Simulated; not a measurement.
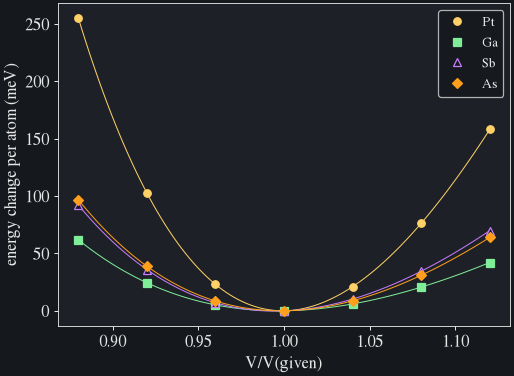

Calculation: plane-wave DFT, scalar-relativistic PAW made under PBE with cores redone for the functional, no dispersion; the given relaxed cell is scaled uniformly, energy at zero smearing counts from the unscaled cell, pressure at the given Fermi-Dirac smearing is positive in compression. Level: LDA, no spin polarisation.

wave cutoff 420 eV; smearing width 0.1 eV.

Figure. Energy change per atom against V/V(given), with one curve for each element, for As, Ga, Pt and Sb (all in space group Im-3m (No. 229)).

Settings that differ: Pt: k mesh 16×16×16; Ga: k mesh 15×15×15; Sb: k mesh 13×13×13; As: k mesh 15×15×15; V(given) differs: Pt 14.94 Å³/atom, Ga 17.38 Å³/atom, Sb 25.52 Å³/atom, As 17.84 Å³/atom.

The fitted equilibrium volumes, smallest first, are Pt 14.93, Ga 17.33, As 17.80, Sb 25.39 Å³/atom. The fitted bulk moduli, smallest first, are Ga 65, Sb 70, As 97, Pt 295 GPa.

Input of one of the runs behind the figure:
```
crystal:
  lattice:
    - [-1.7773799297, 1.7773799297, 1.7773799297]
    - [1.7773799297, -1.7773799297, 1.7773799297]
    - [1.7773799297, 1.7773799297, -1.7773799297]
  atoms:
    - { symbol: Sb, position: [0.0, 0.0, 0.0] }
hamiltonian:
  xc: lda
  pseudopotentials:
    kind: paw
    paw:
      Sb: "pseudopotentials/Sb.paw"
basis:
  ecutwfc: 420
  fft_grid_basis: typed
kpoints:
  mp_grid: { grid: [13, 13, 13], shift: [0, 0, 0] }
magnetization:
  spin_polarized: false
scf:
  occupations: { method: fermi_dirac, width: 0.1 }
  lower_state_search: "off"
output:
  stress: true
```

Command:
```bash
dft run input.yaml --threads 2 --pin off --max-ram 5120MiB --backend cpu --events-out ev --progress --plain --runs-dir out
```

Cost: 28 timed runs behind this took 0.67 to 1.4 s of wall time each (median 0.92 s), on 2 threads of Arm Neoverse V1 or Arm Neoverse V2. The hosts were shared, and the program was a development build.
